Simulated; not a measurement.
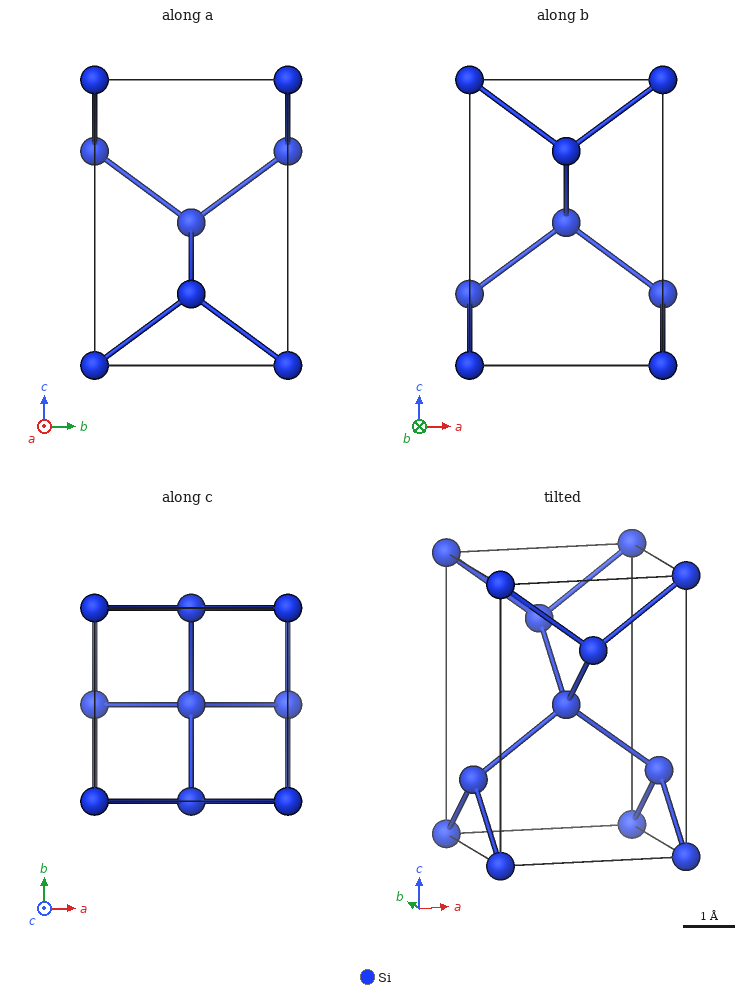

Shown here is a ball-and-stick view of the crystal, taken along the a axis, along the b axis, along the c axis and slightly off an axis. The frame is the conventional unit cell; atoms at its boundary are shown with their periodic copies.

Lattice parameters: a = 3.8497 Å, b = 3.8497 Å, c = 5.6860 Å, α = 90.000°, β = 90.000°, γ = 90.000°.

Question: Give the structure in the form of a CIF in P1 with every atom of the cell.

Answer:
```cif
data_structure
_symmetry_space_group_name_H-M 'P 1'
_symmetry_Int_Tables_number 1
_cell_length_a 3.8497
_cell_length_b 3.8497
_cell_length_c 5.6860
_cell_angle_alpha 90.000
_cell_angle_beta 90.000
_cell_angle_gamma 90.000
_cell_volume 84.27
loop_
_atom_site_label
_atom_site_type_symbol
_atom_site_fract_x
_atom_site_fract_y
_atom_site_fract_z
_atom_site_occupancy
Si1 Si 0.0000 0.0000 0.0000 1
Si2 Si 0.0000 0.5000 0.2500 1
Si3 Si 0.5000 0.5000 0.5000 1
Si4 Si 0.5000 0.0000 0.7500 1
```

Origin of the cell: a structure type filled with this element by a generator (whether the element takes this form wasn't checked). The cell was then strained or its atoms displaced on purpose. It went into a calculation with the program.

At this level of theory the cell isn't at rest (stretched, at -4 GPa), so its distances can differ from those at equilibrium, the more so the softer the solid.

Timing: the HSE06 single point behind this (2 atoms in its input) needed 25 s (wall time) on 4 threads (processor not recorded). The command was `dft run input.yaml --threads 4 --pin off --max-ram 3686MiB --backend cpu --events-out ev --progress --plain --runs-dir out`. The program was a development build.
